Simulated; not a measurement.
Consider PbSe.

Input file:

```
crystal:
  lattice:
    - [4.3677128763, 0.0, 0.0]
    - [-2.1838564382, 3.7825503073, 0.0]
    - [0.0, 0.0, 8.3237869054]
  atoms:
    - { symbol: Pb, position: [0.6666666667, 0.3333333333, 0.220285433] }
    - { symbol: Pb, position: [0.3333333333, 0.6666666667, 0.720285433] }
    - { symbol: Se, position: [0.0, 0.0, 0.529563567] }
    - { symbol: Se, position: [0.0, 0.0, 0.029563567] }
basis:
  ecutwfc: 420
kpoints:
  mp_grid: { grid: [6, 6, 4] }
hamiltonian:
  xc: pbe
scf:
  occupations: { method: gaussian, width: 0.02 }
output:
  forces: true
  stress: true
  eigenvalues: true
  write_density: true
  write_potential: true
  elf: true
  volumetric_format: npy
relax:
  adjacent_minimum: "off"
  f_tol: 0.01
  max_steps: 30
  cell: { stress_tol: 0.1, fix: [volume] }
```

Launched as:

```sh
dft run input.yaml --threads 1 --pin off --max-ram 3072MiB --backend cpu --events-out ev --progress --plain --runs-dir out
```

Below, planes, directions and counts refer to the conventional cell (a = 4.33 Å, b = 4.33 Å, c = 8.45 Å, α = 90.00°, β = 90.00°, γ = 120.00°).

The fields are those of the relaxed geometry.

Space group P6₃mc; a structure generated by program, which may or may not match a known phase; changed on purpose from its base cell (volume × 1.10, shape and atoms relaxed).

Computed with DFT PBE, scalar-relativistic, plane waves, PAW.

Question: What can the converged valence pseudo-density and electron localisation function tell about the bonding?

Answer: Pb–Se (2.94 Å): ρ is about 0.27 e/Å³ halfway; the ELF is about 0.40 at the midpoint and 0.25 at its lowest between the atoms.

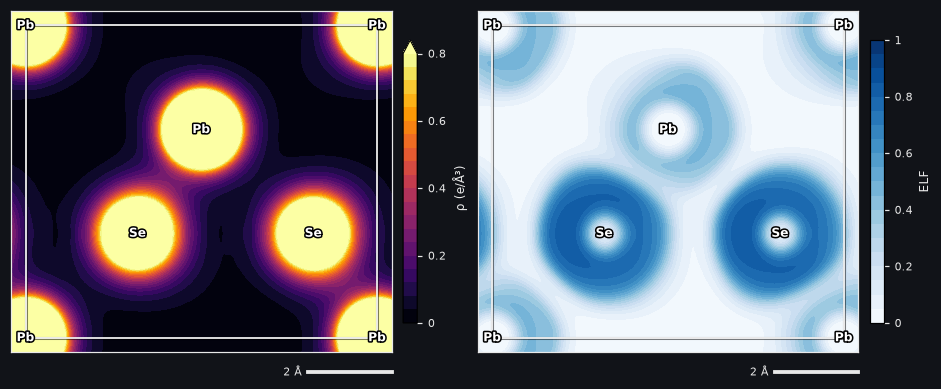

Computed valence pseudo-density and electron localisation function on the (110) plane of the conventional cell, in this order. 

The density is the valence pseudo-density of a PAW calculation; it isn't the true density close to the nuclei.

The PBE fixed-volume relaxation behind this (4 atoms in its input) took 58 s of wall time on one thread of Arm Neoverse V1, with a peak memory of 0.4 GiB. The host was shared, so the time is rough. The program was a development build.
